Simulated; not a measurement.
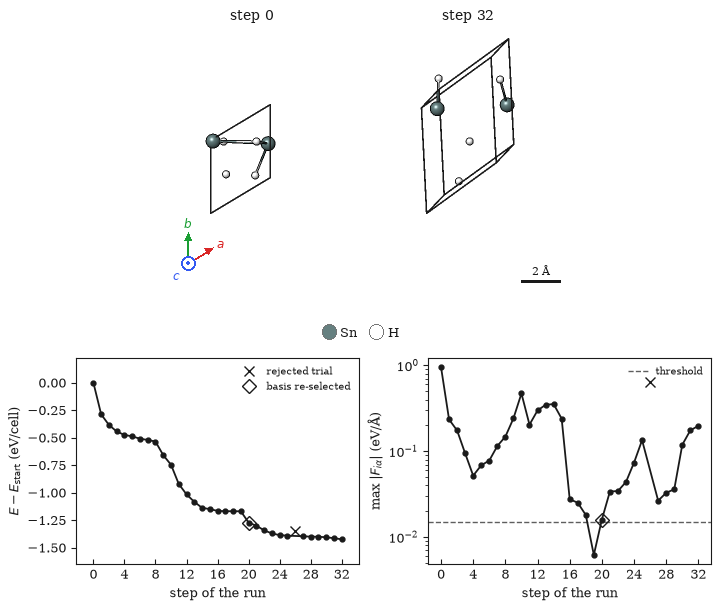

First and last geometry of a relaxation of crystalline SnH2 (built on the cadmium chloride_166 type) (coarse preliminary run), with the history of the run. The picture is a ball-and-stick view of the cell of the calculation, reduced to other axes, seen along the c axis. Lengths and directions refer to the drawn axes.

Level of theory: DFT PBE, scalar-relativistic, plane waves, PAW.

Input
```yaml
crystal:
  lattice:
    - [-2.63899478, -0.0181617924, -2.6615260623]
    - [-2.642909952, -2.7026997292, -0.0142466204]
    - [-5.1261787195, 2.5573051651, 2.5278770142]
  atoms:
    - { symbol: Sn, position: [0.5521195255, 0.483432864, 0.4784204923] }
    - { symbol: Sn, position: [0.9892890545, 0.9701733594, 0.0336950942] }
    - { symbol: H, position: [0.9056368924, 0.8765352906, 0.3786672135] }
    - { symbol: H, position: [0.3317444233, 0.4089365112, 0.8850214645] }
    - { symbol: H, position: [0.623004172, 0.6066156791, 0.1111530559] }
    - { symbol: H, position: [0.0982059323, 0.1543062957, 0.6130426795] }
basis:
  ecutwfc: 420
kpoints:
  mp_grid: { grid: [8, 8, 8] }
hamiltonian:
  xc: pbe
scf:
  occupations: { method: gaussian, width: 0.1 }
output:
  forces: true
  stress: true
  eigenvalues: true
relax:
  adjacent_minimum: "off"
  f_tol: 0.015
  max_steps: 120
  cell: { stress_tol: 0.15 }
```

Command:
```bash
dft run input.yaml --threads 1 --pin off --max-ram 2560MiB --backend cpu --events-out ev --progress --plain --runs-dir out
```

> Did the run converge, and what did it change?

The run was cut off at its time limit before the relaxation converged, so the last structure is only a point on the way. Over 30 accepted moves (32 points after the start) the energy falls by 1.423 eV per cell of the calculation. The largest force component goes from 0.95 to 0.2 eV/Å. Pressure: 4.54 GPa at the start and −0.31 GPa at the end. The line search rejected the trial step at point 26 of the run, counted from 0. At 1 point the geometry stayed and the basis and grid were re-selected for the new cell (energy shift of 0.103 eV per cell of the calculation at most each time). The largest move relative to the cell is that of H4, 1.60 Å roughly along [1 −3 1]. By element the largest moves are H 1.60 Å, Sn 0.94 Å. Cell: a 3.748 → 4.762 Å (+27.1 %), b 3.770 → 5.489 Å (+45.6 %), c 6.262 → 5.917 Å (−5.5 %), α 89.6° → 75.0°, β 73.3° → 56.2°, γ 60.4° → 56.8°. Volume +47.7 %. Near-neighbour distances that change, for instance: Sn2–H5 2.210 → 4.466 Å, Sn1–H3 2.288 → 4.512 Å, Sn2–H4 2.171 → 3.708 Å, Sn1–H3 (another image) 2.307 → 3.809 Å. Near contacts open: Sn1–H6 (2.08 → 3.15 Å). The space group stays P1 (No. 1). The run took 12 min on 1 thread of Intel(R) Xeon(R) 6975P-C (Granite Rapids) (shared host), peak memory 0.75 GiB.
